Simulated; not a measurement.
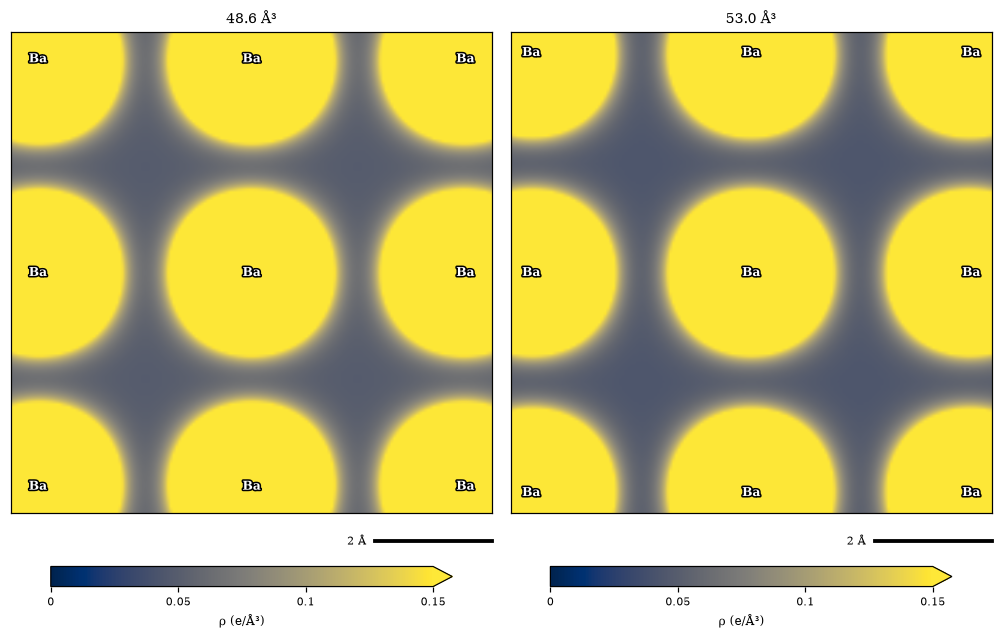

Ba. The valence charge density (pseudo) of cells scaled evenly to different volumes (given per atom above each panel), on the (010) plane of each (indices in the axes of the cell below), at one length scale and on one colour scale.

A generated structure, not necessarily the stable one.

The calculation used DFT, PBEsol, plane waves (420 eV) with PAW, scalar-relativistic.

The density is the valence pseudo-density of a PAW calculation; it isn't the true density close to the nuclei.

The largest cell:

```
Ba
1.0
     3.75660    0.00000    0.00000
     0.00000    3.75660    0.00000
     0.00000    0.00000    3.75660
Ba
1
Direct
  0.00000 0.00000 0.00000
```

| volume (Å³/atom) | Ba–Ba contact in the plane (Å) | ρ at its midpoint (e/Å³) | pressure (GPa) | 
| --- | --- | --- | --- |
| 48.60 | 3.649 | 0.066 | 1.3 | 
| 50.80 | 3.704 | ? | ? | 
| 53.01 | 3.757 | 0.056 | 0.4 | 

> Estimate the missing row, and compare with the calculation.

Over the known rows ln ρ falls by 1.52 per Å of Ba–Ba distance (the line through the two), which gives 0.061 e/Å³ at 3.704 Å; the calculation gives 0.060 e/Å³. For the pressure, a straight line in volume between the neighbouring rows gives 0.9 GPa; the calculation gives 0.8.

Timing: 3 timed runs behind this (PBEsol equation of state) took 1.1 s of wall time each, on 2 threads (processor not recorded). The program was a development build.
